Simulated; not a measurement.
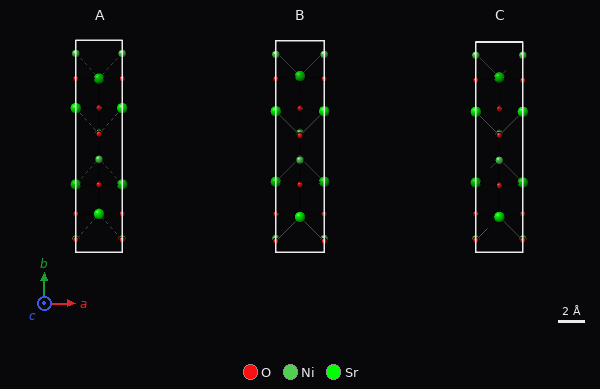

3 geometries from one relaxation of crystalline SrNiO2 (a generated structure, set up in Cmcm), in shuffled order. The picture is a ball-and-stick view of the conventional cell (2 times the calculation's cell), seen along the c axis. Lengths and directions refer to the drawn axes.

Computed with DFT, PAW plane waves, PBE. (plane-wave cutoff 420 eV; k-point mesh 5 × 5 × 5; occupations fermi dirac; smearing width 0.0583 eV; no spin polarisation; cell and atoms relaxed; at most 40 steps)

### Order the frames from highest to lowest energy.

A, C, B. They are steps 0, 1, 12, at +88.5 meV per atom, +21.1 meV per atom relative to the last. The largest moves relative to the cell, 0.22 Å, are those of Sr atoms. By element the largest moves are Sr 0.22 Å, O 0.11 Å, Ni 0.04 Å. The volume changes by +1.0 %, with a 3.570 → 3.724 Å (+4.3 %), b 16.308 → 16.273 Å (−0.2 %), c 3.881 → 3.765 Å (−3.0 %). Some distances before and after: Sr–Sr 3.488 → 3.792 Å, O–Sr 2.267 → 2.493 Å, Sr–Sr 3.570 → 3.724 Å, Ni–Sr 3.264 → 3.127 Å. Among the angles between lasting bonds that change: O–Ni–O 176.1° → 167.1°, Ni–O–Ni 176.1° → 167.1°, Sr–O–Sr 179.3° → 170.4°. The space group stays Cmcm (No. 63). The energy falls by 88.5 meV per atom in 9 accepted moves (12 points after the start). Largest force component: 2.5 eV/Å at the start, 0.00078 eV/Å at the end. The pressure goes from −0.90 to 0.00 GPa. At 3 points the geometry stayed and the basis and grid were re-selected for the new cell (energy shift of 1.1 meV per atom at most each time). Cost: 2 min on 1 thread of Arm Neoverse V2 (shared host), peak memory 0.44 GiB.
